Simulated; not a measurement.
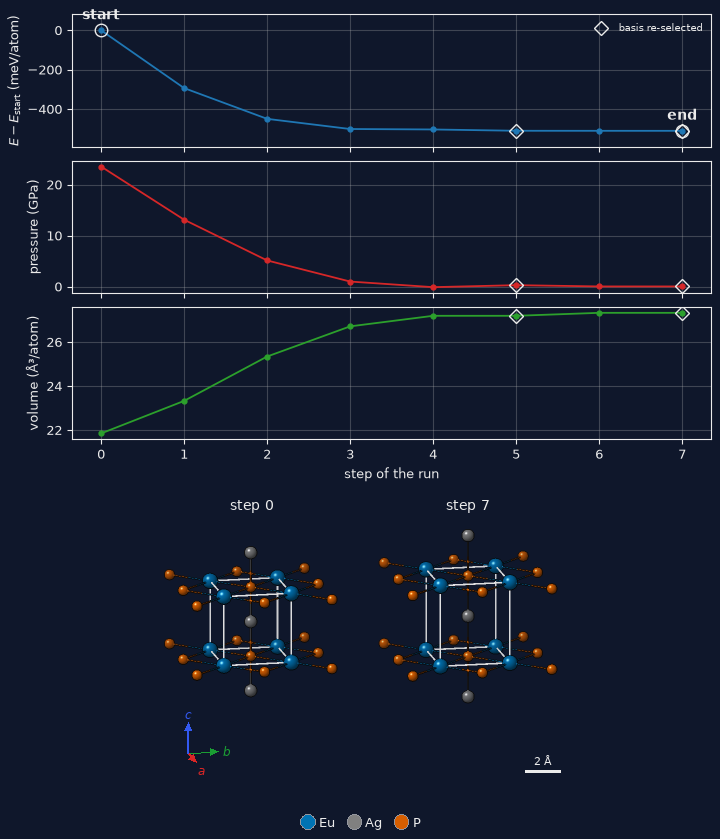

First and last geometry of a relaxation of crystalline EuAgP (a generated structure, set up in Pmmm) (coarse preliminary run), with the history of the run. Style: ball-and-stick. Shown: the cell of the calculation, slightly off an axis.

Theory: DFT PBE, scalar-relativistic, plane waves, PAW.

The input:
```yaml
crystal:
  lattice:
    - [3.96595823, 0.0, 0.0]
    - [0.0, 4.00407413, 0.0]
    - [0.0, 0.0, 4.12747353]
  atoms:
    - { symbol: Eu, position: [0.0, 0.0, 0.0], spin: 7.0 }
    - { symbol: Ag, position: [0.5, 0.5, 0.5] }
    - { symbol: P, position: [0.5, 0.5, 0.0] }
basis:
  ecutwfc: 420
kpoints:
  mp_grid: { grid: [4, 4, 4] }
hamiltonian:
  xc: pbe
scf:
  occupations: { method: gaussian, width: 0.1 }
  lower_state_search: "off"
output:
  forces: true
  stress: true
  eigenvalues: true
  populations: true
magnetization:
  spin_polarized: true
relax:
  adjacent_minimum: "off"
  f_tol: 0.04
  max_steps: 70
  cell: { stress_tol: 0.4 }
```

Launched with:
```bash
dft run input.yaml --threads 1 --pin off --max-ram 2560MiB --backend cpu --events-out ev --progress --plain --runs-dir out
```

Question: What do the curves and the structures tell?

Answer: It converged. No atom moves by more than 0.005 Å relative to the cell. The volume changes by +25.1 %, with a 3.966 → 4.124 Å (+4.0 %), b 4.004 → 4.124 Å (+3.0 %), c 4.127 → 4.820 Å (+16.8 %). Near-neighbour distances that change, for instance: Ag2–P3 2.064 → 2.410 Å, Eu1–P3 2.818 → 2.916 Å. Within 0.06 Å the space group is P4/mmm at the start and P4/mmm at the end; at a tighter tolerance it can be lower. After 5 accepted moves (7 points after the start) the energy has fallen by 510 meV per atom. All forces vanish by symmetry, so only the cell relaxes. Pressure: 23.55 GPa at the start and 0.04 GPa at the end. The SCF was repeated twice at an unchanged geometry on a basis and grid sized afresh for the cell, which shifted the energy by 6.6 meV per atom at most. Cost: 5.8 min on 1 thread of Intel(R) Xeon(R) Processor @ 2.50GHz (Skylake/Cascade Lake), on a shared host, peak memory 0.47 GiB.

Limits of the set-up: the k-point mesh may be coarse for a cell with partly filled bands; 4f states are treated without a Hubbard U.
